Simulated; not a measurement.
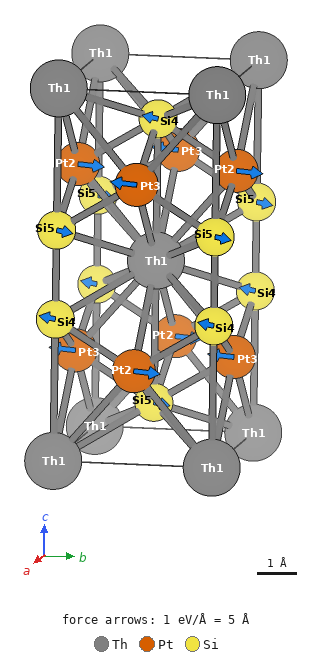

A changed version of crystalline ThSi2Pt2 (built on the ThCr2Si2 type), with the computed forces as blue arrows. Besides, the cell is strained by +1.5 % along [0 2 1], −1.5 % along [0 2 −1], none along the third axis (volume 0.0 %). Style: ball-and-stick. Shown: the conventional cell (2 times the calculation's cell), slightly off an axis. Lengths and directions refer to the drawn axes.

The calculation used DFT PBE, scalar-relativistic, plane waves, PAW. Settings: plane-wave cutoff 420 eV; k-point mesh 10 × 10 × 10; occupations gaussian; smearing width 0.05 eV; no spin polarisation.

How do the forces relate to the distortion?

Answer. The atoms keep their fractional coordinates. No relaxation follows. Energy change: +4.6 meV per atom. The pressure goes from 0.0 to 0.2 GPa. The principal stresses (compression positive) are 3.0 GPa along [0 2 −1], 0.1 GPa along a, −2.5 GPa along [0 2 1]. The largest forces, 0.15 eV/Å, act on Pt2 and Pt3; on Pt2 it points along +b. It is metallic before and after. Among the bonded contacts that change: Pt–Th 3.280 → 3.231 to 3.328 Å, Pt–Si 2.499 → 2.466 to 2.533 Å, Si–Th 3.245 → 3.221 to 3.268 Å. The space group (tolerance 0.01 Å) goes from I4/mmm (No. 139) to C2/m (No. 12).

Wall-clock times with 5 atoms in the input: PBE fixed-volume relaxation, 12 s; PBE single point, 14 s. They ran on 4 threads of Arm Neoverse V1. Launch command: `dft run input.yaml --threads 4 --pin off --max-ram 8192MiB --backend cpu --events-out ev --progress --plain --runs-dir out`. This isn't a like-for-like benchmark. The hosts were shared, and the program was a development build.
